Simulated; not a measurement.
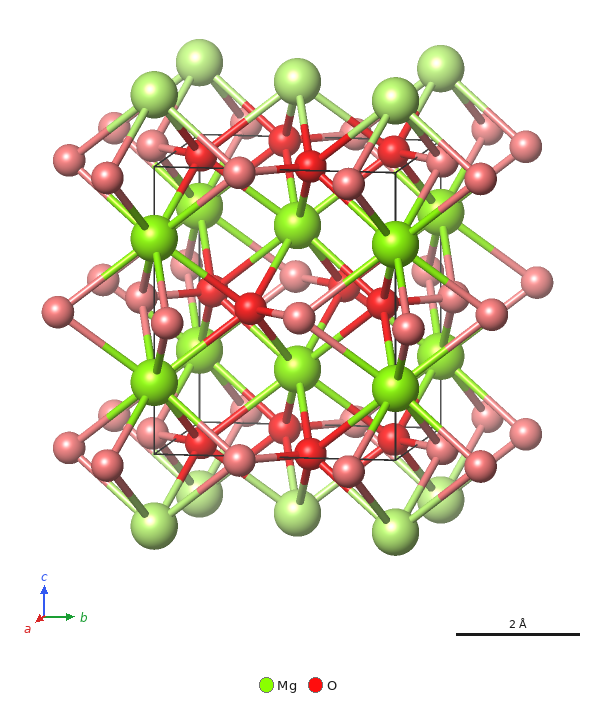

Fig. 1: The structure as given in the input (ball-and-stick view of the cell 2 times as large as that of the calculation, set on its symmetry axes, seen slightly off an axis; neighbours outside the cell are drawn fainter). Near neighbours in the crystal (not all of them lie inside the picture): Mg has 8 O at 1.98 Å; O has 4 Mg at 1.98 Å and 1 O at 1.40 Å.

MgO₂: single-point calculation

MgO₂ (I4/mcm, 6 atoms in the cell), computed with DFT PBE, scalar-relativistic, plane waves, PAW, no spin polarisation.

The structure was built on a prototype by a generator; it need not be a known phase.

Output:
```
scf.n_extra_bands = 6 over 22 filled bands (N_el = 44.0): the run solves 28 bands
Engine: dft, x86_64-unknown-linux-gnu
Pseudopotentials: kind: paw
Pseudopotential: Mg, paw, valence charge 10, recommended cutoff 420 eV (normal), Mg.paw
Pseudopotential: O, paw, valence charge 6, recommended cutoff 420 eV (normal), O.paw
Functional definition: PBE
  parameter kappa = 0.804
  parameter beta = 0.06672455060314922
  exchange = pbe_x(kappa = kappa, mu = beta*pi^2/3)
  correlation = pbe_c(beta = beta)
Crystal: 6 atoms, lattice volume = 37.788 Å³
Basis set: ecut = 420 eV, 739 PW (Γ), exchange–correlation on 50×50×50 points (8 copies of the dense FFT grid, shifted against one another)
Bands: 28, of which v1, the nominal top of the filled ones, is band 22 counted from 1 (21 counted from 0)
Symmetry: 16 space group operations
Space group: I4/mcm (ITA 140), of the structure as read, at distance tolerance 3.4e-5 Å
k-points: 59 of 512
Non-local potential: Mg, projectors of the file, l = 0: 3, l = 1: 2, l = 2: 1
Non-local potential: O, projectors of the file, l = 0: 2, l = 1: 2, l = 2: 1
PAW form: soft (Blöchl's): semilocal exchange-correlation on the pseudo side does not see the compensation charge
PAW one-centre angular grid: Mg, 110 points (default); XC on 64 Gauss nodes
PAW one-centre angular grid: O, 110 points (default); XC on 64 Gauss nodes
Initial density: superposition of atomic densities (neutral atoms: chi_scale 0, normalization atom), corrected by the library's trained network
Initial wavefunctions: pseudopotential atomic-orbital guess
Functional: x = pbe(κ = 0.804, μ = 0.2195149727645171), c = pbe(β = 0.06672455060314922)
SCF iter   1: F=—  HF=-6112.483895 eV  |F-HF|=—  |Δ(HF+E_count)|=         —  Δρ=1.02e-2  dr2=2.29e-2  ethr=1.77e-3  ⟨swp⟩=6.1  Hψ=7616  notcnv=0
preconditioner: auto → none  [insulator: Δε(μ)=3.841 eV  Ē_g=19.329 eV  σ=0.020 eV  W_gap=1.00  n_scr=14 (ndim 8)  ℏωp=32.0 eV  f_vac=0.000  D(μ)=0.00/eV (n_scr^D=0)  ε∞_Penn≈3.7]
SCF iter   2: F=—  HF=-6112.480075 eV  |F-HF|=—  |Δ(HF+E_count)|=   3.82e-3  Δρ=3.31e-3  dr2=1.82e-3  ethr=5.21e-5  ⟨swp⟩=2.7  Hψ=3442  notcnv=0  defer=94
SCF iter   3: F=—  HF=-6112.480829 eV  |F-HF|=—  |Δ(HF+E_count)|=   7.54e-4  Δρ=9.52e-4  dr2=1.33e-4  ethr=4.15e-6  ⟨swp⟩=2.7  Hψ=2765  notcnv=0  defer=94
SCF iter   4: F=—  HF=-6112.480962 eV  |F-HF|=—  |Δ(HF+E_count)|=   1.33e-4  Δρ=1.02e-4  dr2=1.04e-6  ethr=3.02e-7  ⟨swp⟩=2.4  Hψ=2669  notcnv=0  defer=94
SCF iter   5: F=—  HF=-6112.480986 eV  |F-HF|=—  |Δ(HF+E_count)|=   2.43e-5  Δρ=2.51e-5  dr2=6.35e-8  ethr=2.37e-9  ⟨swp⟩=2.0  Hψ=2821  notcnv=0  defer=94
SCF iter   6: F=-6112.480986 eV  HF=-6112.480986 eV  |F-HF|=6.73e-11  |Δ(HF+E_count)|=   9.24e-8  Δρ=1.10e-6  dr2=1.32e-10  ethr=1.44e-10  ⟨swp⟩=5.8  Hψ=6623  notcnv=0
SCF 1 converged in 6 iterations: F = -6112.480986 eV  dr2 = 1.32e-10
  greatest PAW one-centre occupation: 1.000 electrons in one spin orbital (limit 2), on the Mg atom at site 1 (counted from 0), in its partial waves of l = 1
```

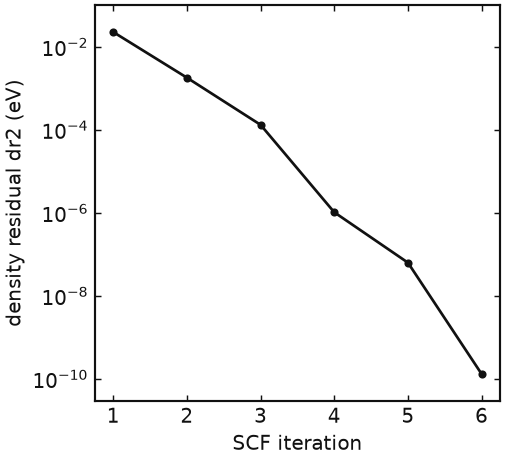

Fig. 2: Convergence of the self-consistent field: density residual dr2 against the SCF iteration. The residual falls at every step.

```
NSCF: frozen V_eff on 112 k-points
SCF converged after 6 iterations
Free energy (F): -6112.480986 eV
Harris-Foulkes:  -6112.480986 eV  (|F-HF|=6.73e-11)
Internal energy: -6112.480986 eV  (E = F + TS)
E sigma→0 (E₀):  -6112.480986 eV
Fermi energy:    16.741430 eV
--- Per-component energies (eV) ---
  E_band       = -411.462128
  E_kinetic    = 890.922648
  E_local      = -3206.766184  (includes V_loc(G=0)·N_el)
  E_nonlocal   = 386.313949
  E_hartree    = 1088.652707
  E_xc         = -364.634861
  E_vxc        = -467.298276  (∫ρ·V_xc dr)
  E_paw        = -1215.297533  (= ΣΔE_a)
  E_vpaw       = -191.949364  (= ΣTr[D̂ρ^β])
  E_aug_tail   = 0.009781  (compensation charges beyond the density's cutoff)
  E_ewald      = -3691.681494
  E_smearing   = -0.000000  (= −TS)
  E_closure    = -0.000000  (closes the sum)
  Σ components = -6112.480986   (vs F -6112.480986, Δ=0.00e0)
--- Forces (eV/Å), atoms counted from 1 ---
  atom   1  Mg     0.00000000     0.00000000     0.00000000
  atom   2  Mg     0.00000000     0.00000000     0.00000000
  atom   3  O      0.00142411     0.00142411     0.00000000
  atom   4  O     -0.00142411     0.00142411    -0.00000000
  atom   5  O     -0.00142411    -0.00142411     0.00000000
  atom   6  O      0.00142411    -0.00142411    -0.00000000
  max |Σ_I F_I| component: 2.60e-18 eV/Å
--- Stress (GPa, compression-positive) ---
      101.994774      -0.000000       0.000000
       -0.000000     101.994774       0.000000
        0.000000       0.000000     102.002050
  P = ⅓ Tr σ = 101.9972 GPa (1019.972 kbar)
--- Band table (eV; the first three rows and the last of 59) ---
  k-point 0: bands = ["-59.3554", "-59.2913", "-26.3561", "-26.0750", "-26.0750", "-26.0612", "-26.0612", "-25.9949", "-10.9125", "-7.6921", "-1.7959", "-1.7959", "5.8520", "5.9781", "7.1474", "7.5673", "7.5673", "9.3383", "10.0600", "10.9555", "10.9555", "14.2930", "20.1085", "20.1085", "23.1475", "26.3744", "28.0302", "28.8388"]
  k-point 1: bands = ["-59.3544", "-59.2922", "-26.3596", "-26.0779", "-26.0768", "-26.0640", "-26.0597", "-25.9937", "-10.7587", "-7.8576", "-1.8256", "-1.7777", "4.8868", "5.9933", "6.8678", "7.4923", "8.9360", "9.7993", "10.0872", "10.8496", "11.3901", "13.9642", "19.4439", "20.0786", "23.4515", "26.3508", "27.6070", "28.7185"]
  k-point 2: bands = ["-59.3519", "-59.2943", "-26.3682", "-26.1181", "-26.0810", "-26.0560", "-26.0375", "-25.9909", "-10.3470", "-8.2100", "-2.1175", "-1.8961", "4.5743", "6.1685", "6.3393", "7.4998", "10.0579", "10.2039", "10.6010", "10.8068", "12.2373", "13.1680", "18.6719", "19.9943", "24.1158", "26.0397", "27.2837", "28.6513"]
  k-point 58: bands = ["-59.3417", "-59.3033", "-26.4121", "-26.1505", "-26.1505", "-26.0075", "-26.0075", "-25.9798", "-9.4062", "-8.6876", "-2.4433", "-2.4433", "4.0388", "6.8567", "7.0142", "7.7803", "7.8970", "7.8970", "10.6542", "13.1609", "13.1609", "14.8111", "19.8691", "19.8691", "27.0670", "27.8418", "27.8927", "28.0810"]
```

The run was set up as follows.

Input:
```yaml
crystal:
  lattice:
    - [-1.9994010547, 1.9994010547, 2.3631861036]
    - [1.9994010547, -1.9994010547, 2.3631861036]
    - [1.9994010547, 1.9994010547, -2.3631861036]
  atoms:
    - { symbol: Mg, position: [0.25, 0.25, 0.0] }
    - { symbol: Mg, position: [0.75, 0.75, 0.0] }
    - { symbol: O, position: [0.1240535998, 0.6240535998, 0.7481071996] }
    - { symbol: O, position: [0.6240535998, 0.8759464002, 0.5] }
    - { symbol: O, position: [0.8759464002, 0.3759464002, 0.2518928004] }
    - { symbol: O, position: [0.3759464002, 0.1240535998, 0.5] }
basis:
  ecutwfc: 420
kpoints:
  mp_grid: { grid: [8, 8, 8] }
  band_path:
    path:
      - [[0.0, 0.0, 0.0], [0.0, 0.0, 0.5], [0.25, 0.25, 0.25], [0.0, 0.5, 0.0], [0.0, 0.0, 0.0], [0.5, 0.5, -0.5], [0.42895506, 0.57104494, -0.42895506]]
      - [[-0.42895506, 0.42895506, 0.42895506], [0.0, 0.0, 0.0]]
      - [[0.0, 0.0, 0.5], [-0.35791013, 0.35791013, 0.5]]
      - [[0.5, 0.5, -0.35791013], [0.5, 0.5, -0.5]]
    npoints: 12
hamiltonian:
  xc: pbe
scf:
  occupations: { method: gaussian, width: 0.02 }
  n_extra_bands: 6
output:
  forces: true
  stress: true
  eigenvalues: true
```

Launched with:
```bash
dft run input.yaml --threads 2 --pin off --max-ram 5120MiB --backend cpu --events-out ev --progress --plain --runs-dir out
```

Results in brief:

- outcome: converged
- space group (tolerance 0.01 Å): I4/mcm (140)
- electrons treated: 44
- free energy: −6112.4810 eV
- Fermi energy: 16.741 eV
- gap on the k-point mesh: 3.86 eV
- gap on the band path: 3.86 eV
- pressure: 102.00 GPa
- largest force (length of the vector): 0.002 eV/Å
- hardware: 2 threads of Intel Xeon @ 2.50GHz (Skylake/Cascade Lake), 189 GiB of memory available, shared host
- wall time: 9.2 s (CPU time 11 s)
- peak memory: 0.35 GiB

Remarks:

The cell is under a pressure of 102 GPa at this level, so it is not at its volume of zero pressure.
